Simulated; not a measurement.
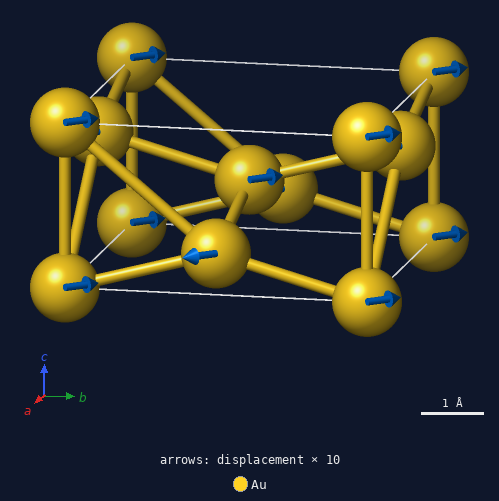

A relaxation of crystalline Au (a generated structure, set up in I4_1/amd). The starting structure is drawn; blue arrows show the displacements (the part carried along by the change of the cell is left out), magnified 10 times.

The picture is a ball-and-stick view of the conventional cell (2 times the calculation's cell), seen slightly off an axis. Lengths and directions refer to the drawn axes.

Phase: beta-Sn type.

All numbers below come from DFT, LDA (PW92), plane waves (420 eV) with PAW, scalar-relativistic. Settings: plane-wave cutoff 420 eV; k-point mesh 13 × 13 × 9; occupations fermi dirac; smearing width 0.1 eV; no spin polarisation; cell and atoms relaxed; force threshold 0.01 eV/Å; at most 60 steps.

Question: Describe the change and its energy.

Answer: The largest moves relative to the cell, 0.066 Å, are those of Au atoms. The drawn cell changes as follows: a = b 5.072 → 5.473 Å (+7.9 %), c 2.769 → 2.740 Å (−1.0 %), α 90.0° → 75.5°, β 90.0° → 75.5°, γ 90.0° → 110.5°; the volume changes by −3.0 %. Some distances before and after: Au–Au 3.844 → 2.804 Å, Au–Au 3.278 → 2.884 Å, Au–Au 2.629 → 2.885 Å, Au–Au 2.629 → 2.762 Å. The space group (tolerance 0.01 Å) goes from I4_1/amd (No. 141) to Cmcm (No. 63). The energy falls by 0.329 eV per cell of the calculation in 23 accepted moves (25 points after the start). Pressure: 3.19 GPa at the start and 0.00 GPa at the end. At 2 points the geometry stayed and the basis and grid were re-selected for the new cell (energy shift of 44.5 meV per cell of the calculation at most each time). The program noted that a PAW file was made for another functional than the run's. The run took of the order of 5 core-minutes on a shared host.
